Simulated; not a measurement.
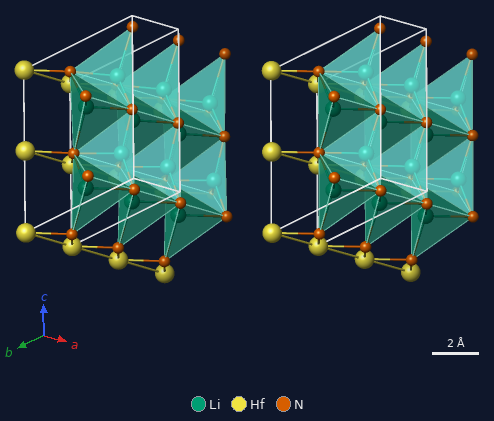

Two geometries of a crystal of Li₂HfN₂ (built on the Li2PdO2-71 type type), drawn at one scale. One is the start of a relaxation, the other its converged end. A polyhedral model of the cell of the calculation, reduced to other axes, repeated 3 × 1 × 1 with one cell outlined, seen from a free direction. Lengths and directions refer to the drawn axes.

The calculation used an electronic-structure code, DFT, PBEsol, plane waves, PAW. Set-up: plane-wave cutoff 420 eV; k-point mesh 8 × 8 × 8; occupations fermi dirac; smearing width 0.05 eV; no spin polarisation; cell and atoms relaxed; force threshold 0.01 eV/Å; at most 120 steps.

Which geometry has the lower energy?

Answer. The right one is the relaxed one. Case: shaken. The largest move relative to the cell is that of a Li atom, 0.18 Å along [0 −1 2]. By element the largest moves are Li 0.18 Å, N 0.09 Å, Hf 0.04 Å. The volume changes by +0.4 %, with a 3.066 → 3.058 Å (−0.2 %), b 5.671 → 5.716 Å (+0.8 %), c 7.476 → 7.469 Å (−0.1 %), α 108.9° → 109.1°, β 90.8° → 90.0°, γ 105.4° → 105.5°. Among the contacts that change: Li–N 2.286 → 2.052 Å, Li–Li 2.711 → 2.485 Å, Li–Li 2.276 → 2.485 Å, Li–Li 2.682 → 2.485 Å. Bond angles that change, for instance: Li–N–Li 81.2° → 73.5°, N–Li–N 113.4° → 106.6°, Li–N–Li 79.6° → 73.4°. The space group (tolerance 0.01 Å) goes from P1 (No. 1) to Immm (No. 71). The energy falls by 34.1 meV per atom in 5 accepted moves (7 points after the start). Largest force component: 1.1 eV/Å at the start, 0.00076 eV/Å at the end. Pressure: 1.58 GPa at the start and 0.01 GPa at the end. The SCF was repeated twice at an unchanged geometry on a basis and grid sized afresh for the cell, which shifted the energy by 0.1 meV per atom at most.

The PBEsol relaxation behind this (10 atoms in its input) took 20 min (wall time) on 2 threads of Intel Xeon at 2.5 GHz (Skylake/Cascade Lake), with a peak memory of 1.3 GiB. Command: `dft run input.yaml --threads 2 --pin off --max-ram 2211MiB --backend cpu --events-out ev --progress --plain --runs-dir out`. The host was shared, and the program was a development build.
